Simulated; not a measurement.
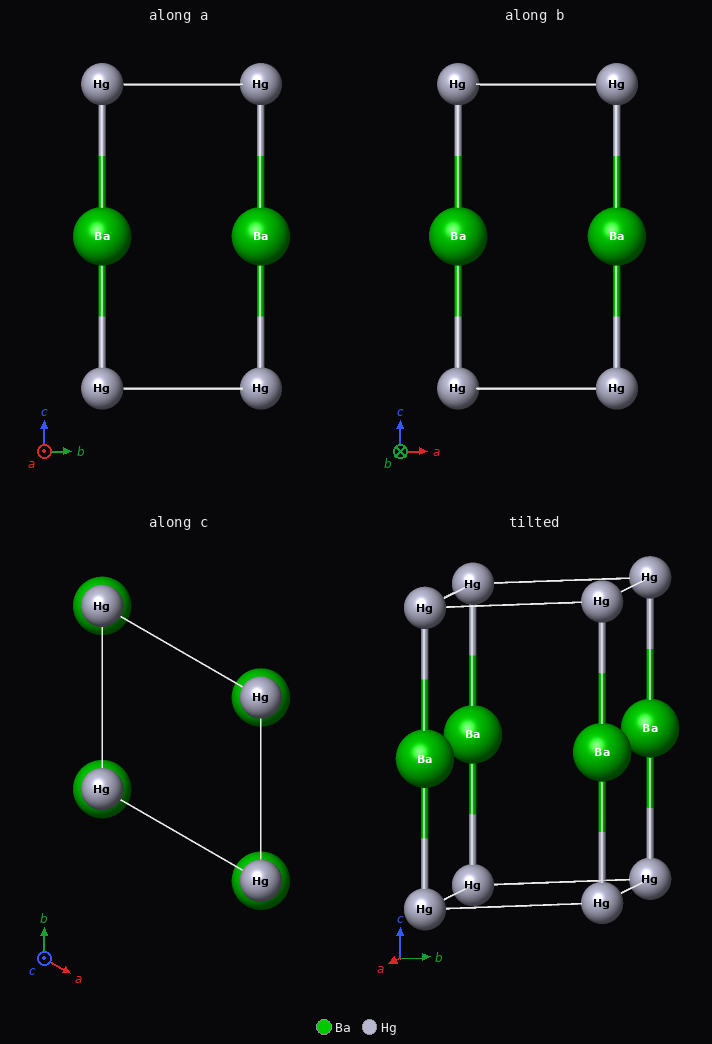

View along the a axis, along the b axis, along the c axis and slightly off an axis, drawn as a ball-and-stick model. One conventional unit cell is framed, with atoms on its boundary repeated.

Lattice parameters: a = 4.148 Å, b = 4.148 Å, c = 6.887 Å, α = 90.00°, β = 90.00°, γ = 120.00°.

### Write the structure as a table of Wyckoff sites.

Space group P6/mmm (No. 191).
```tsv
atom	site	x	y	z
Ba	1b	0.0000	0.0000	0.5000
Hg	1a	0.0000	0.0000	0.0000
```

The model was built from a random cell made by a generator, so it need not be a real form of the compound. Earlier steps of the study may have refined or changed the cell and positions. It was run through an electronic-structure code as a DFT input.

Timing: the PBE single point behind this took 5.3 s of wall time on one thread of Intel Xeon Platinum 8223CL (Skylake/Cascade Lake). Shared host; development build.
